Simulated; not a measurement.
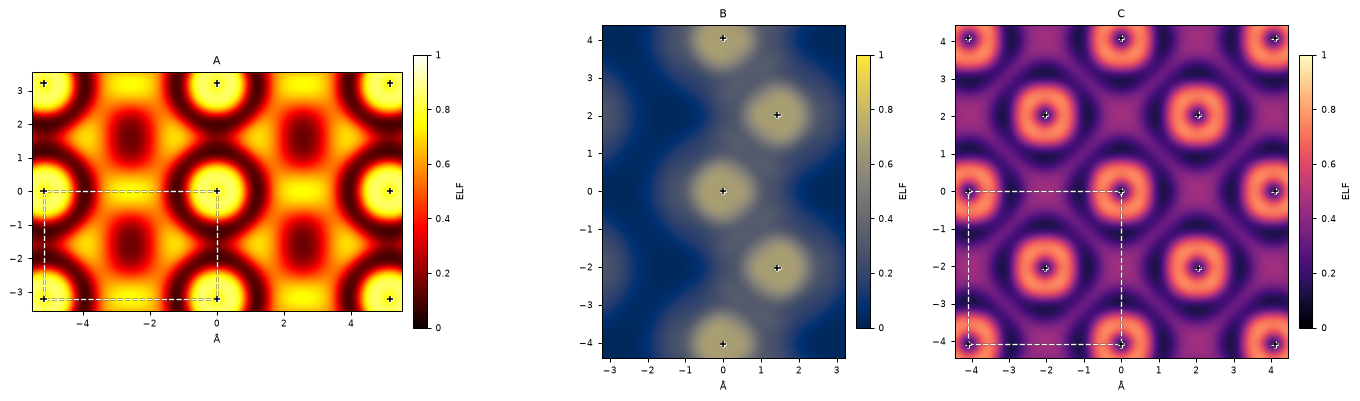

The ELF of 3 systems, each on a plane through atoms (crosses mark nuclei in the plane).

All numbers below come from DFT, r2SCAN, plane waves (500 eV) with PAW, scalar-relativistic.

System 1: Pt, the (011) plane of the conventional cell. Space group Fd-3m; set up as Pt, diamond; a generated structure, not necessarily the stable one; a base cell at its own volume.

```yaml
crystal:
  lattice:
    - [5.72446, 0.00000, 0.00000]
    - [0.00000, 5.72446, 0.00000]
    - [0.00000, 0.00000, 5.72446]
  atoms:
    - { symbol: Pt, position: [0.75000, 0.25000, 0.25000] }
    - { symbol: Pt, position: [0.25000, 0.75000, 0.25000] }
    - { symbol: Pt, position: [0.25000, 0.25000, 0.75000] }
    - { symbol: Pt, position: [0.75000, 0.75000, 0.75000] }
    - { symbol: Pt, position: [0.50000, 0.00000, 0.00000] }
    - { symbol: Pt, position: [0.00000, 0.50000, 0.00000] }
    - { symbol: Pt, position: [0.00000, 0.00000, 0.50000] }
    - { symbol: Pt, position: [0.50000, 0.50000, 0.50000] }
```

System 2: Mo, the (100) plane of the conventional cell. Space group Fm-3m; set up as Mo, fcc; a generated structure, not necessarily the stable one; changed on purpose from its base cell (volume × 1.08); computed pressure about −16 GPa in this cell; computed without spin polarisation.

```cif
data_structure
_symmetry_space_group_name_H-M 'P 1'
_symmetry_Int_Tables_number 1
_cell_length_a 4.0920
_cell_length_b 4.0920
_cell_length_c 4.0920
_cell_angle_alpha 90.000
_cell_angle_beta 90.000
_cell_angle_gamma 90.000
_cell_volume 68.52
loop_
_atom_site_label
_atom_site_type_symbol
_atom_site_fract_x
_atom_site_fract_y
_atom_site_fract_z
_atom_site_occupancy
Mo1 Mo 0.00000 0.00000 0.00000 1
Mo2 Mo 0.50000 0.50000 0.00000 1
Mo3 Mo 0.50000 0.00000 0.50000 1
Mo4 Mo 0.00000 0.50000 0.50000 1
```

System 3: Hf, the (100) plane of the conventional cell. Space group P6/mmm; set up as Hf, omega (AlB2-type); a generated structure, not necessarily the stable one; changed on purpose from its base cell (volume × 1.12); computed pressure about −10 GPa in this cell.

Q: Match each panel to its system.

A: Panel A is system 3, Hf: the plane holds Hf. Hf–Hf (3.21 Å): the ELF is about 0.20 at the midpoint: no localised pair shows between them. Panel B is system 1, Pt: the plane holds Pt. Pt–Pt (2.48 Å): the ELF is about 0.30 at the midpoint. Panel C is system 2, Mo: the plane holds Mo. Mo–Mo (2.89 Å): the ELF is about 0.30 at the midpoint.

Cost: 3 timed runs behind this (r2SCAN equation of state) took 7.8 to 36 s of wall time each, on one thread of Intel Xeon Platinum 8259CL (Skylake/Cascade Lake). Launch command: `dft run input.yaml --threads 1 --pin off --max-ram 3584MiB --backend cpu --events-out ev --progress --plain --runs-dir out`. The hosts were shared, and the program was a development build.
